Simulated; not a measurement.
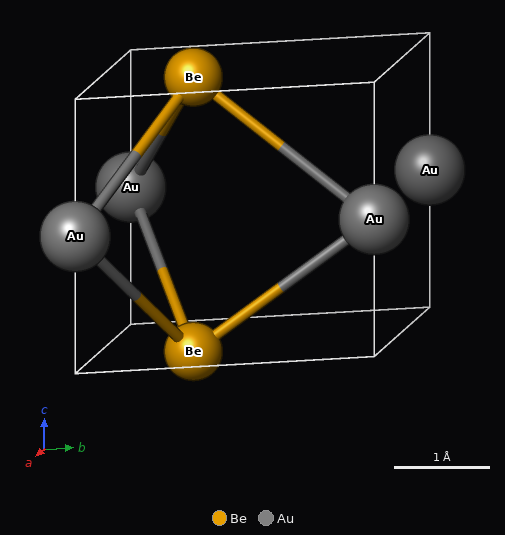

Lattice vibrations of solid BeAu (a generated structure), space group P-6m2 (No. 187), at the zone centre. Style: ball-and-stick. Shown: the cell of the calculation, slightly off an axis.

Level of theory: DFT PBE, scalar-relativistic, plane waves, PAW.

Input
```yaml
crystal:
  lattice:
    - [3.348163014, 0.0, 0.0]
    - [-1.674081507, 2.8995942262, 0.0]
    - [0.0, 0.0, 2.9245970457]
  atoms:
    - { symbol: Be, position: [0.6666666667, 0.3333333333, 0.0] }
    - { symbol: Au, position: [0.0, 0.0, 0.5] }
basis:
  ecutwfc: 420
kpoints:
  mp_grid: { grid: [18, 18, 20] }
hamiltonian:
  xc: pbe
scf:
  occupations: { method: fermi_dirac, width: 0.15 }
output:
  eigenvalues: true
phonons:
  method: dfpt
  eigenvectors: true
```

Command:
```bash
dft run input.yaml --threads 1 --pin off --max-ram 2560MiB --backend cpu --events-out ev --progress --plain --runs-dir out
```

The frequencies depend somewhat on the k-mesh and the smearing.

Which optical modes does it have, at what frequencies, and is it stable there?

The calculation's cell holds 2 atoms, so there are 3 optical modes, in 2 levels. The optical modes span A₂″ + E′. No level is unstable.

```
level  symmetry  frequency (cm⁻¹)                    activity
    1       A₂″               332             infrared-active
    2        E′               365  infrared- and Raman-active
```

The crystal is a metal, so free carriers screen the infrared response.

The displacement patterns (one member of each degenerate set):

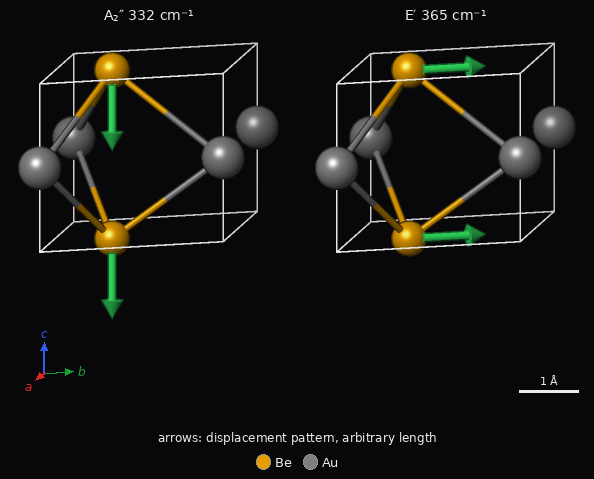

The PBE phonon run behind this took 2.2 min of wall time on one thread of Arm Neoverse V2, with a peak memory of 1.2 GiB. The host was shared with other jobs. The program was a development build.
